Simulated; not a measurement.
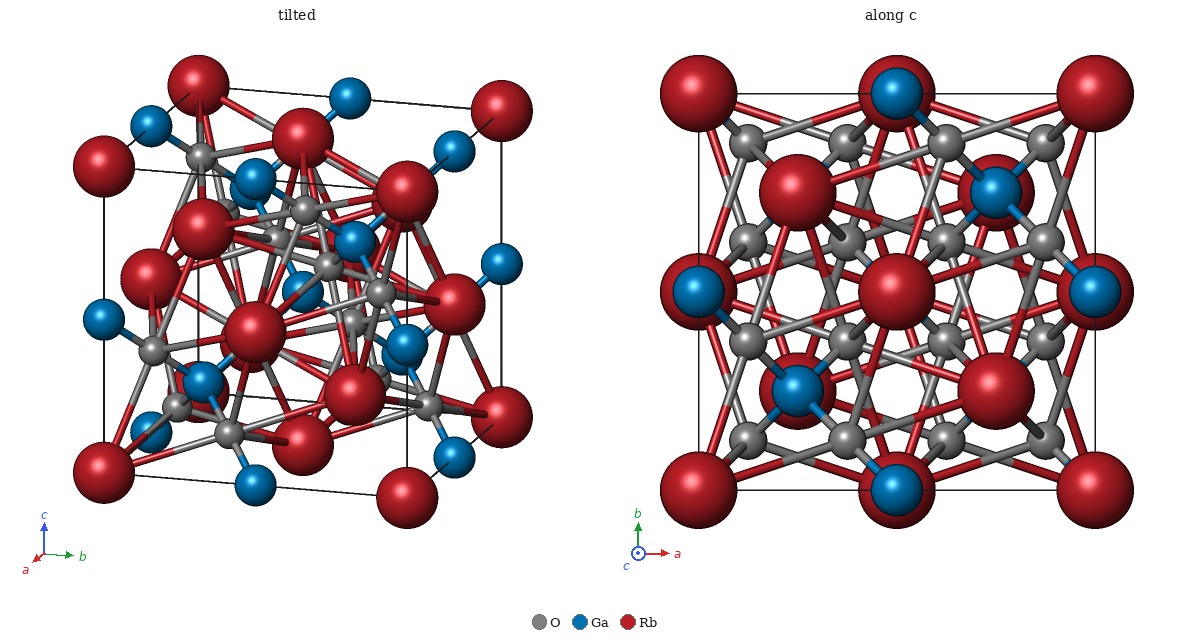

An orthographic ball-and-stick view of the structure, slightly off an axis and along the c axis. The edges of the conventional unit cell are marked. Cell: a = 8.10 Å, b = 8.10 Å, c = 8.10 Å, α = 90.00°, β = 90.00°, γ = 90.00°.

Provenance: a generated cell, made by putting these elements into a known structure type (the compound may or may not exist in this form); not relaxed. It was run through an electronic-structure code as a DFT input.

> Characterise what is shown.

Formula: RbGaO2. Space group: Fd-3m (No. 227). Lattice: face-centred cubic. Atoms per cell: 32 (8 Rb, 8 Ga, 16 O). O is linked to six Rb and two Ga in a distorted cubic arrangement (about 3.4 Å to Rb, 1.8 Å to Ga). The coordination shell of Ga holds four O in a tetrahedral arrangement at about 1.8 Å. Every Rb atom has twelve O at about 3.4 Å as neighbours. The bonds build a three-dimensional framework.

Setup: unnamed code, DFT, PAW plane waves, r2SCAN; plane-wave cutoff 500 eV, k-points about 0.22 Å⁻¹ apart, Fermi-Dirac smearing of 0.099 eV, no spin polarisation.

> Metal or not?

An insulator at this level, with a gap of 3.95 eV on the k-mesh.

> What are the atomic charges by Bader's partition?

Rb +0.86 e; Ga +2.00 e; O -1.43 e.

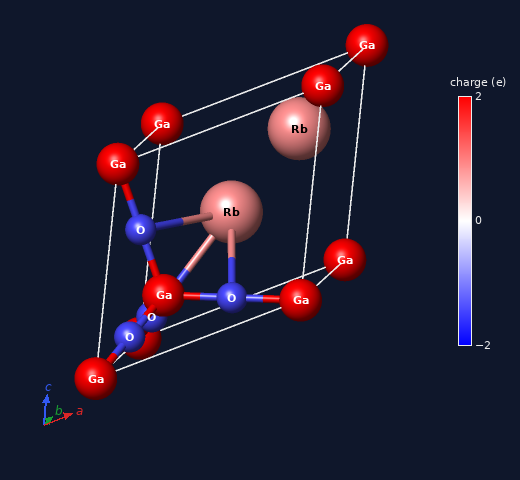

The atoms coloured by those charges. The run's cell of 8 atoms is drawn, so axes and origin can differ from the first picture.

> Is the structure relaxed at this level of theory?

No. All forces vanish to within 0.01 eV/Å. The pressure is 9.8 GPa, so the cell would expand.

Time and hardware: the run behind this (8 atoms in its input) took 62 s (wall time) on one thread (processor not recorded). The program was a development build.
